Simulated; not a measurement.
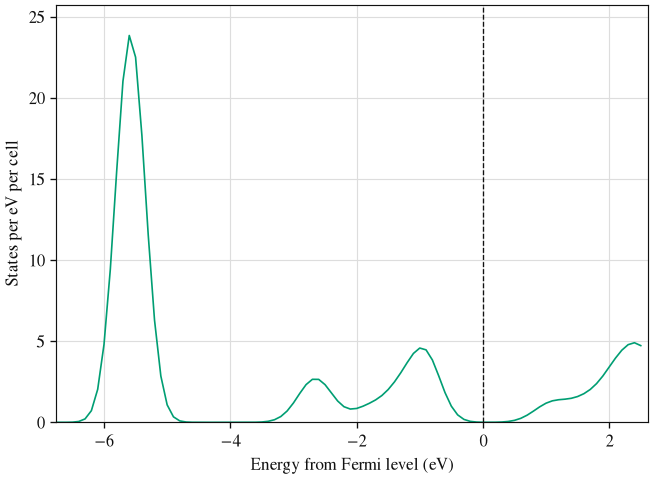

Describe the figure.

Density of states of zincblende LuBi, space group F-43m, 2 atoms in the primitive cell, relaxed with r2SCAN (cubic a = 6.925 Å). Method: PBE, built-in PAW set, no spin polarisation, no spin-orbit coupling, 6×6×6 k mesh, 420 eV cutoff. Energies are counted from the Fermi level. The DOS curve is built from the levels of the k mesh with Gaussians 0.55 eV wide, which also blur the band edges; ripples of that width can come from the mesh.

There is a gap; over the k points computed it is 1.50 eV (direct to within 0.02 eV). Within the window shown, the tallest peak of the filled states lies 4.8 eV under the valence-band top, at about 24 states per eV and cell.

Spin-orbit coupling is left out, which matters for Bi and Lu. Semilocal functionals put the filled 4f levels of Lu too high. The cell was built by a generator and needn't be a form met in nature.

Time and hardware: the PBE band structure behind this (2 atoms in its input) needed 4.8 s (wall time) on 2 threads of Arm Neoverse V2. The host was shared, so the time is rough. The program was a development build.
